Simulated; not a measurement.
Nb: single-point calculation

- system: Nb (2 atoms in the cell)
- method: DFT, LDA, plane waves, PAW, Ueff = 8 eV on Nb d, no spin polarisation

The structure was built on a prototype by a generator; it need not be a known phase. Figures and captions count atoms from 1; the log counts them from 0 in places.

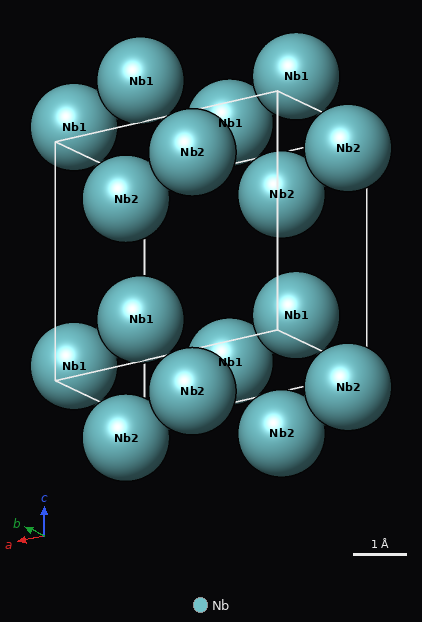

Figure 1. The structure as given in the input (spheres-only view of the cell 2 times as large as that of the calculation, set on its symmetry axes, seen at an oblique angle; atoms are numbered from 1 in the order of the input).

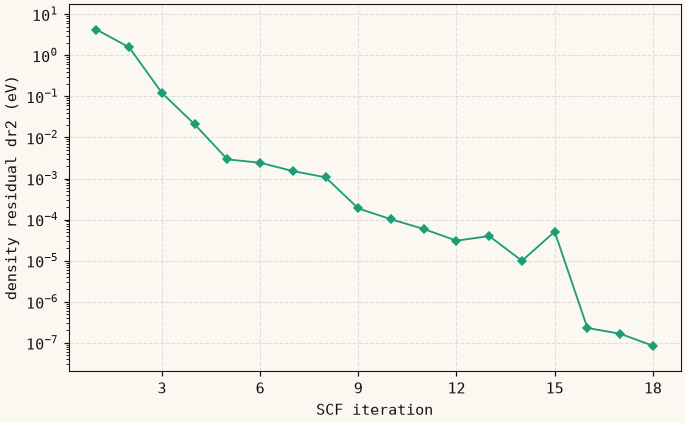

Figure 2. Convergence of the self-consistent field: density residual dr2 against the SCF iteration. The residual comes down, with one marked jump up, by a factor of about 5, at step 15.

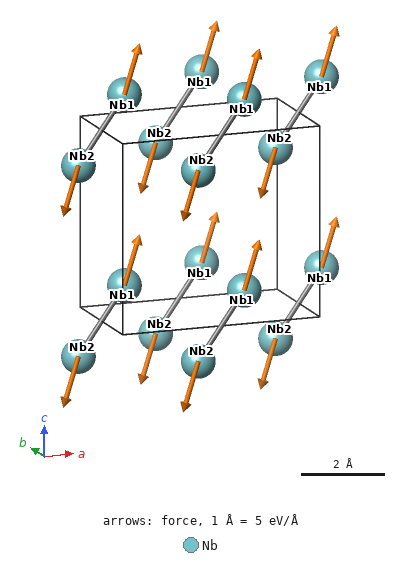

Figure 3. Forces on the atoms as orange arrows (ball-and-stick view of the cell 2 times as large as that of the calculation, set on its symmetry axes, seen slightly off an axis; atoms are numbered from 1 in the order of the input). The largest act on Nb1, Nb2 (6.56 eV/Å). The geometry is not a stationary point of this energy.

These pictures come from the run below.

**Input**
```yaml
crystal:
  lattice:
    - [2.9563926124, 0.0, 0.0]
    - [-1.4781963062, 2.5603111058, 0.0]
    - [0.0, 0.0, 4.789356032]
  atoms:
    - { symbol: Nb, position: [0.2333333333, 0.6166666667, 0.175] }
    - { symbol: Nb, position: [0.7666666667, 0.3833333333, 0.825] }
kpoints:
  mp_grid: { grid: [15, 15, 8] }
scf:
  occupations: { method: fermi_dirac, width: 0.05 }
hamiltonian:
  xc: lda
  pseudopotentials: { kind: paw }
  hubbard: { sites: [{ species: Nb, l: d, u_eff: 8.0 }], double_counting: fll }
output:
  forces: true
  stress: true
  eigenvalues: true
  efg: { contact_densities: true }
  populations: true
```

Launched with:
```bash
dft run input.yaml --threads 1 --pin off --max-ram 2048MiB --backend cpu --events-out ev --progress --plain --runs-dir out
```

**Log**
```
Nb: projections on atomic orbitals take those of the free atom [Ar 3d10] 4s2 4p6 4d4 5s1, of charge +0.00 (hamiltonian.pseudopotentials.projection_atoms); the dataset's partial waves leave at most 4.9e-6 of an orbital's norm unspanned inside its sphere
Nb: output.efg is read without spin–orbit coupling, which moves field gradients at and beside such atoms by some per cent and up to a factor of two; PAW files take it under magnetization.noncollinear and magnetization.spin_orbit
Engine: dft, aarch64-unknown-linux-gnu
Pseudopotentials: kind: paw
Pseudopotential: Nb, paw, valence charge 13, recommended cutoff 420 eV (normal), Nb.paw
Functional definition: SPW92
  exchange = slater_x
  correlation = pw_c
Crystal: 2 atoms, lattice volume = 36.252 Å³
Basis set: ecut = 420 eV, 701 PW (Γ)
Bands: 17, of which v1, the nominal top of the filled ones, is band 13 counted from 1 (12 counted from 0)
Symmetry: 4 space group operations
Space group: C2/m (ITA 12), of the structure as read, at distance tolerance 3.3e-5 Å
k-points: 488 of 1800
Non-local potential: Nb, projectors of the file, l = 0: 3, l = 1: 2, l = 2: 2, l = 3: 1
PAW form: soft (Blöchl's): semilocal exchange-correlation on the pseudo side does not see the compensation charge
PAW frozen core: Nb, regenerated for the run's functional, and the local potential with it (the file was generated under x = pbe(κ = 0.804, μ = 0.2195149727645171), c = pbe(β = 0.06672455060314922))
PAW one-centre angular grid: Nb, 590 points (default); XC on 64 Gauss nodes
Initial density: superposition of atomic densities (chi_scale 0.1, normalization cell)
Initial wavefunctions: pseudopotential atomic-orbital guess
Functional: x = slater, c = lda
SCF iter   1: F=—  HF=-8863.878944 eV  |F-HF|=—  |Δ(HF+E_count)|=         —  Δρ=7.90e-2  dr2=4.24e0  ethr=3.10e-3  ⟨swp⟩=6.0  Hψ=43271  notcnv=0
preconditioner: auto → none  [metal: Δε(μ)=0.005 eV  Ē_g=5.083 eV  σ=0.050 eV  W_gap=0.02  n_scr=8 (ndim 8)  ℏωp=19.5 eV  f_vac=0.000  D(μ)=1.48/eV (n_scr^D=10)  sad-step TF]
SCF iter   2: F=—  HF=-8863.216369 eV  |F-HF|=—  |Δ(HF+E_count)|=   6.63e-1  Δρ=4.65e-2  dr2=1.56e0  ethr=3.10e-3  ⟨swp⟩=2.2  Hψ=16540  notcnv=0
SCF iter   3: F=—  HF=-8862.977223 eV  |F-HF|=—  |Δ(HF+E_count)|=   2.39e-1  Δρ=1.12e-2  dr2=1.21e-1  ethr=3.10e-3  ⟨swp⟩=3.2  Hψ=17301  notcnv=0
SCF iter   4: F=—  HF=-8862.965895 eV  |F-HF|=—  |Δ(HF+E_count)|=   1.13e-2  Δρ=6.03e-3  dr2=2.08e-2  ethr=4.64e-4  ⟨swp⟩=2.5  Hψ=16224  notcnv=0
SCF iter   5: F=—  HF=-8862.999372 eV  |F-HF|=—  |Δ(HF+E_count)|=   3.35e-2  Δρ=4.15e-3  dr2=2.93e-3  ethr=8.02e-5  ⟨swp⟩=2.8  Hψ=15857  notcnv=0
SCF iter   6: F=—  HF=-8863.032372 eV  |F-HF|=—  |Δ(HF+E_count)|=   3.30e-2  Δρ=2.85e-3  dr2=2.42e-3  ethr=1.13e-5  ⟨swp⟩=3.0  Hψ=18883  notcnv=0
SCF iter   7: F=—  HF=-8863.048100 eV  |F-HF|=—  |Δ(HF+E_count)|=   1.57e-2  Δρ=2.19e-3  dr2=1.52e-3  ethr=9.31e-6  ⟨swp⟩=2.4  Hψ=18290  notcnv=0
SCF iter   8: F=—  HF=-8863.056951 eV  |F-HF|=—  |Δ(HF+E_count)|=   8.85e-3  Δρ=1.86e-3  dr2=1.07e-3  ethr=5.86e-6  ⟨swp⟩=2.7  Hψ=17324  notcnv=0
SCF iter   9: F=—  HF=-8863.061723 eV  |F-HF|=—  |Δ(HF+E_count)|=   4.77e-3  Δρ=9.43e-4  dr2=1.87e-4  ethr=4.13e-6  ⟨swp⟩=2.8  Hψ=17251  notcnv=0
SCF iter  10: F=—  HF=-8863.062820 eV  |F-HF|=—  |Δ(HF+E_count)|=   1.10e-3  Δρ=6.42e-4  dr2=1.02e-4  ethr=7.18e-7  ⟨swp⟩=2.5  Hψ=16209  notcnv=0
SCF iter  11: F=—  HF=-8863.063167 eV  |F-HF|=—  |Δ(HF+E_count)|=   3.48e-4  Δρ=4.42e-4  dr2=5.90e-5  ethr=3.92e-7  ⟨swp⟩=2.7  Hψ=15481  notcnv=0
SCF iter  12: F=—  HF=-8863.063385 eV  |F-HF|=—  |Δ(HF+E_count)|=   2.17e-4  Δρ=3.24e-4  dr2=3.07e-5  ethr=2.27e-7  ⟨swp⟩=2.7  Hψ=15423  notcnv=0
SCF iter  13: F=—  HF=-8863.063737 eV  |F-HF|=—  |Δ(HF+E_count)|=   3.53e-4  Δρ=4.17e-4  dr2=3.98e-5  ethr=1.18e-7  ⟨swp⟩=3.0  Hψ=16061  notcnv=0
SCF iter  14: F=—  HF=-8863.063941 eV  |F-HF|=—  |Δ(HF+E_count)|=   2.04e-4  Δρ=1.52e-4  dr2=9.93e-6  ethr=1.18e-7  ⟨swp⟩=2.9  Hψ=16161  notcnv=0
SCF iter  15: F=—  HF=-8863.064062 eV  |F-HF|=—  |Δ(HF+E_count)|=   1.20e-4  Δρ=2.01e-4  dr2=5.09e-5  ethr=3.82e-8  ⟨swp⟩=3.3  Hψ=17533  notcnv=0  recentre
SCF iter  16: F=—  HF=-8863.064053 eV  |F-HF|=—  |Δ(HF+E_count)|=   8.93e-6  Δρ=3.44e-5  dr2=2.30e-7  ethr=3.82e-8  ⟨swp⟩=2.5  Hψ=14574  notcnv=0
SCF iter  17: F=—  HF=-8863.064055 eV  |F-HF|=—  |Δ(HF+E_count)|=   2.19e-6  Δρ=2.59e-5  dr2=1.67e-7  ethr=3.85e-10  ⟨swp⟩=7.5  Hψ=41009  notcnv=0
SCF iter  18: F=-8863.064056 eV  HF=-8863.064056 eV  |F-HF|=2.16e-9  |Δ(HF+E_count)|=   9.64e-7  Δρ=1.33e-5  dr2=8.50e-8  ethr=3.85e-10  ⟨swp⟩=3.1  Hψ=34663  notcnv=0
SCF 1 converged in 18 iterations: F = -8863.064056 eV  dr2 = 8.50e-8
  greatest PAW one-centre occupation: 0.997 electrons in one spin orbital (limit 2), on the Nb atom at site 1 (counted from 0), in its partial waves of l = 0
SCF converged after 18 iterations
Free energy (F): -8863.064056 eV
Harris-Foulkes:  -8863.064056 eV  (|F-HF|=2.16e-9)
Internal energy: -8863.052237 eV  (E = F + TS)
E sigma→0 (E₀):  -8863.058147 eV
Entropy (-TS):   -0.011819 eV (-5.909 meV/atom)
Fermi energy:    18.051186 eV
--- Per-component energies (eV) ---
  E_band       = -146.365066
  E_kinetic    = 810.315295
  E_local      = -1836.901650  (includes V_loc(G=0)·N_el)
  E_nonlocal   = 257.197331
  E_hartree    = 639.944221
  E_xc         = -352.993934
  E_vxc        = -430.746384  (∫ρ·V_xc dr)
  E_hubbard    = 18.118841  (on-site DFT+U / exact-exchange correction)
  E_vhub       = 0.878555  (the Hubbard potential's part of the band-sum identity)
  E_paw        = -5934.103987  (= ΣΔE_a)
  E_vpaw       = -226.998935  (= ΣTr[D̂ρ^β])
  E_aug_tail   = 0.000013  (compensation charges beyond the density's cutoff)
  E_ewald      = -2465.479755
  E_core_change = 0.851389  (= ΣΔE_core)
  E_smearing   = -0.011819  (= −TS)
  E_closure    = 0.000000  (closes the sum)
  Σ components = -8863.064056   (vs F -8863.064056, Δ=0.00e0)
--- Forces (eV/Å), atoms counted from 1 ---
  atom   1  Nb     1.71375469     0.98943673     6.25757127
  atom   2  Nb    -1.71375469    -0.98943673    -6.25757127
  max |Σ_I F_I| component: 2.22e-16 eV/Å
--- Stress (GPa, compression-positive) ---
       38.533977      -2.033988      10.237415
       -2.033988      40.882623       5.910574
       10.237438       5.910587      38.703160
  P = ⅓ Tr σ = 39.3733 GPa (393.733 kbar)
--- PAW observables at the nuclei: V_zz in 10²¹ V/m², potentials from the cell's mean, atoms counted from 1 ---
  atom   1  Nb V_zz =   +15.193681   η = 0.0248   by run symmetry: allowed
            electrostatic potential = -6145.835458 V   contact ρ = 538582.764951 e/Å³
  atom   2  Nb V_zz =   +15.193681   η = 0.0248   by run symmetry: allowed
            electrostatic potential = -6145.835458 V   contact ρ = 538582.764951 e/Å³
--- Band table (eV; the first three rows and the last of 488) ---
  k-point 0: bands = ["-37.4503", "-35.8106", "-15.1663", "-12.6194", "-12.4271", "-12.3178", "-12.1014", "-10.4229", "11.6425", "13.4757", "16.1984", "16.5016", "16.7292", "18.1477", "18.8665", "20.7756", "21.6808"]
  k-point 1: bands = ["-37.4487", "-35.8157", "-15.1521", "-12.6153", "-12.4268", "-12.3282", "-12.1017", "-10.4361", "11.7674", "13.4691", "16.1105", "16.4735", "16.7006", "18.0327", "18.6905", "20.6999", "21.7655"]
  k-point 2: bands = ["-37.4444", "-35.8300", "-15.1163", "-12.6037", "-12.4263", "-12.3559", "-12.1024", "-10.4680", "12.1234", "13.4557", "15.7879", "16.4095", "16.6323", "17.6353", "18.5428", "20.6648", "21.9753"]
  k-point 487: bands = ["-36.9349", "-36.0880", "-15.4520", "-14.1485", "-13.1670", "-12.0788", "-11.9223", "-10.5881", "13.3850", "14.1630", "15.3843", "16.8869", "18.7857", "20.1274", "20.4654", "21.5396", "22.3300"]
Occupation matrices written to [file]
--- Löwdin populations: 2 sites ---
  site symbol       q [e]
     0     Nb     12.9551
     1     Nb     12.9551
  spilling = 0.003453 (of n_electrons = 26.000000)
```

**File populations.tsv**
```
# site	symbol	l	j	q
# orbitals = lowdin
# n_electrons = 26.000000
# spilling = 0.003453
# projection_atom_Nb: [Ar 3d10] 4s2 4p6 4d4 5s1
0	Nb	0_4S	-	1.869238
0	Nb	0_5S	-	0.728166
0	Nb	1_4P	-	5.928468
0	Nb	2_4D	-	4.429242
1	Nb	0_4S	-	1.869238
1	Nb	0_5S	-	0.728166
1	Nb	1_4P	-	5.928468
1	Nb	2_4D	-	4.429242
```

**Key numbers**

```csv
quantity,value
outcome,converged
space group (tolerance 0.01 Å),C2/m (12)
electrons treated,26
free energy,−8863.0641 eV
Fermi energy,18.051 eV
pressure,39.37 GPa
largest force (length of the vector),6.563 eV/Å
hardware,"1 thread of Arm Neoverse V1, 24 GiB of memory available, shared host"
wall time,46 s
peak memory,0.66 GiB
```

Settings noted for this run: hamiltonian.hubbard = {"sites": [{"species": "Nb", "l": "d", "u_eff": 8.0}], "double_counting": "fll"}, kpoints.mp_grid.grid = [15, 15, 8]. Warnings of the run: the field gradients leave out spin–orbit coupling. The cell is under a pressure of 39 GPa at this level, so it is not at its volume of zero pressure.
